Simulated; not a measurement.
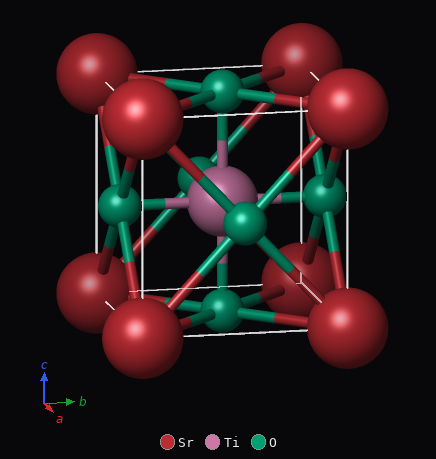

View slightly off an axis, drawn as a ball-and-stick model. The outline marks the conventional unit cell.

SrTiO₃, space group P4/mmm (No. 123), a = 3.751 Å, b = 3.751 Å, c = 4.015 Å, α = 90.00°, β = 90.00°, γ = 90.00°. Origin of the cell: a structure type filled with these elements by a generator (whether the compound takes this form wasn't checked). The cell was then strained or its atoms displaced on purpose. A calculation with the program used it as input.

This one geometry was computed with an electronic-structure code (DFT, plane waves, PAW) at four levels of theory: PBE, HSE06, r2SCAN and r2SCAN with spin-orbit coupling. It was relaxed with r2SCAN and then strained.

Which level gives the highest pressure at this volume, and what does that say about its equilibrium volume?

Answer. Highest: PBE (17.0 GPa), which points to the largest equilibrium volume. Lowest, with the smallest volume: HSE06 (11.2 GPa). Levels within 0.5 GPa of each other can't be told apart.

How does the band gap change with the level of theory?

Answer. PBE: a gap of 1.84 eV, indirect; r2SCAN with spin-orbit coupling: a gap of 2.22 eV, indirect; r2SCAN: a gap of 2.23 eV, indirect; HSE06: a gap of 3.33 eV, indirect.

Collect the results in a table.

Answer.
| level | cutoff (eV) | k-mesh of the run's cell | gap (eV) | pressure (GPa) |
| --- | --- | --- | --- | --- |
| PBE | 420 | 6×6×6 | 1.84 | 17.0 |
| HSE06 | 420 | 4×4×4 | 3.33 | 11.2 |
| r2SCAN | 500 | 6×6×6 | 2.23 | 13.1 |
| r2SCAN with spin-orbit coupling | 500 | 6×6×6 | 2.22 | 13.1 |

Gaps are taken on the k-mesh, the band path or extra points of each run.

Run times: 4 timed runs behind this (inputs of 5 atoms) took 1.7 to 19 s of wall time each, on 2 threads of AMD EPYC 7R13 (Zen 3), plus one NVIDIA H100 GPU for 2 of the runs. For example: PBE single point, 1.7 s on 2 threads; r2SCAN single point, 4.1 s on 2 threads; HSE06 single point, 19 s on one NVIDIA H100 GPU, with 2 threads. The times give a sense of scale, and aren't a controlled comparison. The hosts were shared, so the times are rough. The program was a development build.
